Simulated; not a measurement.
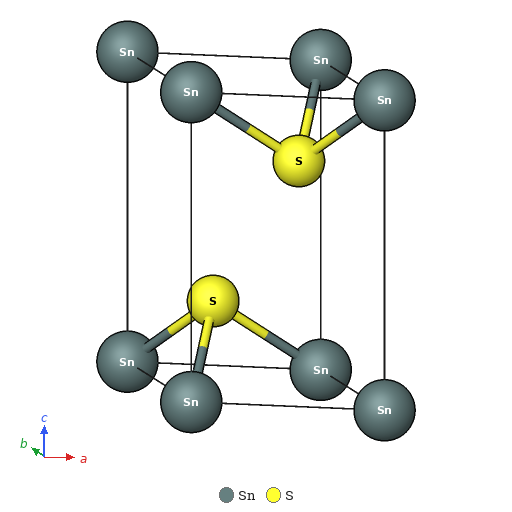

System: SnS₂, space group P-3m1 (No. 164) (cell built by us, not taken from a database). The picture shows the cell.

Input file:
```
crystal:
  lattice:
    - [3.6607548065, 0.0, 0.0]
    - [-1.8303774033, 3.1703066595, 0.0]
    - [0.0, 0.0, 5.9021630483]
  atoms:
    - { symbol: Sn, position: [0.0, 0.0, 0.0] }
    - { symbol: S, position: [0.3333333333, 0.6666666667, 0.2478387914] }
    - { symbol: S, position: [0.6666666667, 0.3333333333, 0.7521612086] }
kpoints:
  mp_grid: { grid: [6, 6, 4] }
hamiltonian:
  xc: r2scan
scf:
  occupations: { method: fixed }
dielectric: {}
```

Launched with:
```bash
dft run input.yaml --threads 2 --pin off --max-ram 29491MiB --backend cpu --events-out ev --progress --plain --runs-dir out
```

Computed with an electronic-structure code: Born effective charges by linear response at the zone centre, in units of the proton charge, Cartesian axes of the given cell; DFT, r2SCAN, plane waves, PAW. Level: r2SCAN, no spin polarisation.

periodic directions 3; potentials PAW; wave cutoff 500 eV; k mesh 6×6×4.

Predict the mean Born effective charge of each atom. The cases: Sn; S 1; S 2.

The largest in size is that of Sn, 3.88 e, and the charges add up to 0.00 e. Sn is the most anisotropic: its diagonal components run from 1.85 to 4.90 e. The Born charge xx, in e, is 4.90 for Sn, −2.45 for S 1 and −2.45 for S 2. The Born charge zz, in e, is 1.849 for Sn, −0.924 for S 1 and −0.924 for S 2.

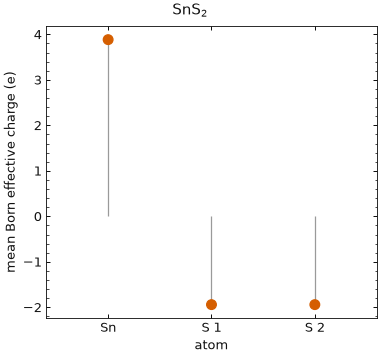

Cost: the run behind this (3 atoms in its input) took 99 s (wall time) on 2 threads of AMD EPYC 7R13 (Zen 3), with a peak memory of 1.5 GiB. The host was shared with other jobs. The program was a development build.
